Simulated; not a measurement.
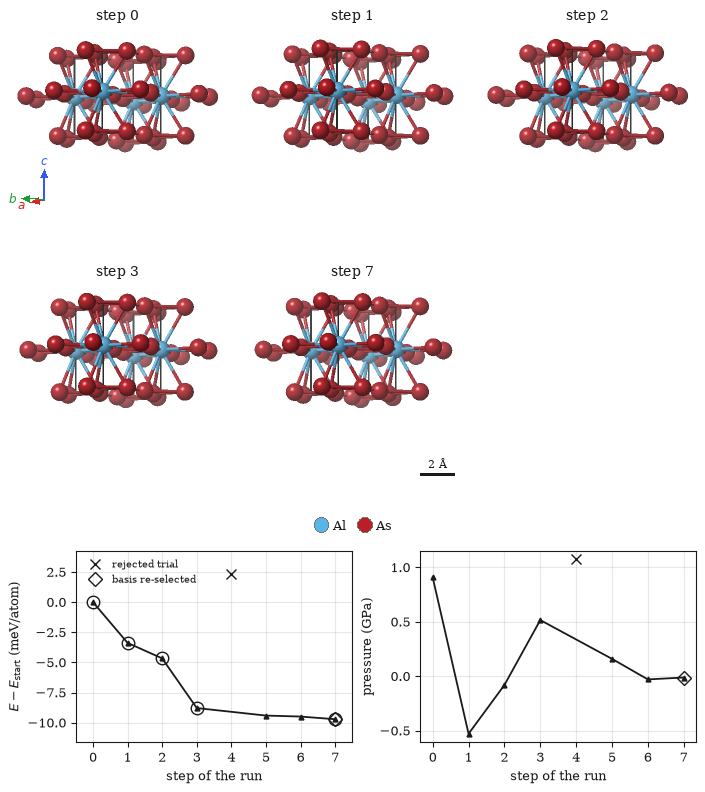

Frames of a relaxation of solid AlAs5 (a generated structure, set up in P-62m) (coarse preliminary run), marked on the history of the run. The picture is a ball-and-stick view of the cell of the calculation, seen from a free direction.

These are results of DFT PBE, scalar-relativistic, plane waves, PAW, not measurements.

The input:
```yaml
crystal:
  lattice:
    - [5.2688656386, 0.0, 0.0]
    - [-2.6344328193, 4.5629714922, 0.0]
    - [0.0, 0.0, 4.8090668466]
  atoms:
    - { symbol: Al, position: [0.0, 0.0, 0.5] }
    - { symbol: As, position: [0.0, 0.2855101412, 0.0] }
    - { symbol: As, position: [0.7144898588, 0.7144898588, 0.0] }
    - { symbol: As, position: [0.2855101412, 0.0, 0.0] }
    - { symbol: As, position: [0.6666666667, 0.3333333333, 0.5] }
    - { symbol: As, position: [0.3333333333, 0.6666666667, 0.5] }
basis:
  ecutwfc: 420
kpoints:
  mp_grid: { grid: [6, 6, 4] }
hamiltonian:
  xc: pbe
scf:
  occupations: { method: gaussian, width: 0.1 }
  lower_state_search: "off"
output:
  forces: true
  stress: true
  eigenvalues: true
relax:
  adjacent_minimum: "off"
  f_tol: 0.04
  max_steps: 70
  cell: { stress_tol: 0.4 }
```

Run as
```bash
dft run input.yaml --threads 1 --pin off --max-ram 2560MiB --backend cpu --events-out ev --progress --plain --runs-dir out
```

Question: Describe the path.

Answer: No atom moves by more than 0.005 Å relative to the cell. Cell: a = b 5.269 → 5.175 Å (−1.8 %), c 4.809 → 5.110 Å (+6.3 %). Volume +2.5 %. Near-neighbour distances that change, for instance: Al1–As2 2.836 → 2.950 Å, Al1–As5 3.042 → 2.988 Å, As2–As3 2.606 → 2.555 Å. Bond angles that change, for instance: Al1–As4–Al1 115.9° → 120.0°, As2–Al1–As2 115.9° → 120.0°. The space group stays P-62m (No. 189). Over 5 accepted moves (7 points after the start) the energy falls by 9.7 meV per atom. Largest force component: 0.15 eV/Å at the start, 0.0037 eV/Å at the end. Pressure: 0.91 GPa at the start and −0.01 GPa at the end. The line search rejected the trial step at point 4 of the run, counted from 0. At 1 point the geometry stayed and the basis and grid were re-selected for the new cell (energy shift of 0.2 meV per atom at most each time). The run took 37 s on 1 thread of Intel(R) Xeon(R) 6975P-C (Granite Rapids) (shared host), peak memory 0.46 GiB. Energy changes below include the shifts from bases selected anew. From step 0 to 1: As atoms move most (0.02 Å), volume +2.8 %, energy −3.4 meV per atom. From step 1 to 2: volume −0.3 %, energy −1.3 meV per atom. From step 2 to 3: volume −0.3 %, energy −4.1 meV per atom. From step 3 to 7: volume +0.3 %, energy −0.9 meV per atom.

```
step  E − E(0), meV/atom  largest force component, eV/Å  pressure, GPa  volume, Å³/atom                      note
   0                0.00                         0.1548           0.91           19.270                          
   1               -3.38                         0.0885          -0.53           19.815                          
   2               -4.66                         0.0131          -0.08           19.763                          
   3               -8.78                         0.1454           0.52           19.701                          
   4                2.34                         0.0758           1.07           19.649                  rejected
   5               -9.41                         0.0609           0.16           19.749                          
   6               -9.49                         0.0035          -0.03           19.753                          
   7               -9.71                         0.0037          -0.01           19.753  same geometry, new basis
```
